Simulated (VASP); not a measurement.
## CoO: geometry relaxation (part 3 of 3)

CoO (P-6m2, 2 atoms in the cell); Kohn-Sham DFT of a periodic cell, PBEsol, VASP PAW PBE potentials, recommended, spin-polarised (VASP 6.6.1); cutoff 600 eV, 8×8×7 k-mesh, fermi-dirac of 0.05 eV, collinear spins. The structure was built on a prototype by a generator; it need not be a known phase. It belongs to a series of runs on one base structure; here: xc = PBEsol.

Geometry of the input (Å; fractional positions):
```
2.8285  0.0000  0.0000
-1.4142  2.4495  0.0000
0.0000  0.0000  2.7217
Co 0.0000  0.0000  0.5000
O  0.6667  0.3333  0.0000
```

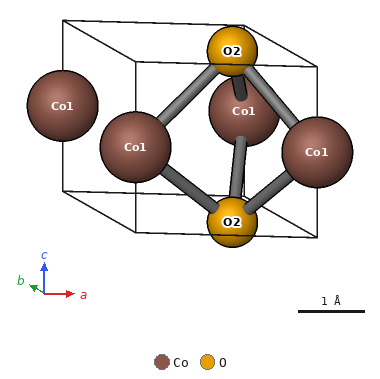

**Figure 1.** The geometry at step 4 of the log (ball-and-stick view of the cell of the calculation, seen slightly off an axis; atoms are numbered from 1 in the order of the input).

## Trajectory as extended XYZ, continued
```
2
Lattice="2.7821 0.0000 0.0000 -1.3911 2.4094 0.0000 0.0000 0.0000 2.6691" Properties=species:S:1:pos:R:3:forces:R:3 step=3 energy=-13.94721
Co   -1.3911    2.4094    1.3345    0.0000   0.0000   0.0000
O     1.3911    0.8031    0.0000    0.0000   0.0000   0.0000
2
Lattice="2.7771 -0.0000 0.0000 -1.3886 2.4050 0.0000 0.0000 0.0000 2.6761" Properties=species:S:1:pos:R:3:forces:R:3 step=4 energy=-13.94766
Co   -1.3885    2.4050    1.3380    0.0000   0.0000   0.0000
O     1.3886    0.8017    0.0000    0.0000   0.0000   0.0000
2
Lattice="2.7717 -0.0000 0.0000 -1.3859 2.4004 0.0000 0.0000 0.0000 2.6836" Properties=species:S:1:pos:R:3:forces:R:3 step=5 energy=-13.94783
Co   -1.3859    2.4004    1.3418    0.0000   0.0000   0.0000
O     1.3859    0.8001    0.0000    0.0000   0.0000   0.0000
```

Run time: the PBEsol cell relaxation behind this (2 atoms in its input) needed 97 s (wall time) on one MPI rank of Intel Xeon Platinum 8488C (Sapphire Rapids). Command: `mpirun -np 1 vasp_std > vasp.out`. The host was shared, so the time is rough.
